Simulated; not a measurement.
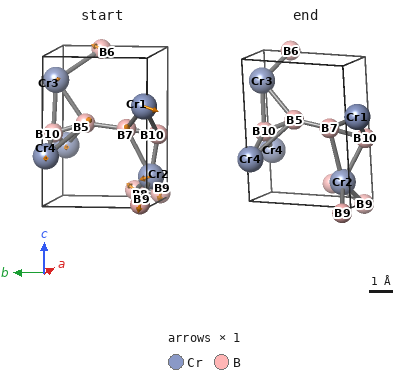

The structure of a crystal of Cr2B3 (a generated structure, set up in P1) (coarse preliminary run) before (left) and after (right) a relaxation, at one scale. The orange arrows give the displacements (the part carried along by the change of the cell is left out), at their true length.

A ball-and-stick model of the cell of the calculation, seen from a free direction.

All numbers below come from DFT PBE, scalar-relativistic, plane waves, PAW. Settings: plane-wave cutoff 420 eV; k-point mesh 6 × 6 × 4; occupations gaussian; smearing width 0.2 eV; no spin polarisation; cell and atoms relaxed; force threshold 0.025 eV/Å; at most 60 steps.

> Describe what moved and what it gained.

The run was cut off at its time limit before the relaxation converged, so the last structure is only a point on the way. Over 5 geometry steps the energy falls by 962 meV per atom. The largest force component goes from 31 to 1.2 eV/Å. Pressure: 11.21 GPa at the start and −0.29 GPa at the end. The largest move relative to the cell is that of Cr1, 0.71 Å roughly along [0 −3 −1]. Largest moves by element: Cr 0.71 Å, B 0.66 Å. Cell: a 3.865 → 3.835 Å (−0.8 %), b 4.751 → 4.581 Å (−3.6 %), c 6.689 → 6.348 Å (−5.1 %), α 90.9° → 84.6°, β 89.3° → 91.6°, γ 90.6° → 93.1°. Volume −9.8 %. Some distances before and after: Cr1–B8 2.783 → 3.805 Å, Cr4–B5 2.615 → 3.366 Å, Cr4–B6 2.838 → 2.206 Å, Cr1–B5 2.686 → 2.105 Å. New near contacts form, among them: B6–B9 (2.08 → 1.61 Å). Bond angles that change, for instance: B6–B8–B9 156.3° → 133.1°, Cr3–B6–Cr3 88.6° → 108.4°, Cr2–B8–Cr2 105.7° → 124.1°. The space group stays P1 (No. 1). Cost: 9.4 min on 1 thread of Intel(R) Xeon(R) Processor @ 2.50GHz (Skylake/Cascade Lake) (shared host), peak memory 0.6 GiB.

Limits of the set-up: an element that often carries a moment was run without spin polarisation.
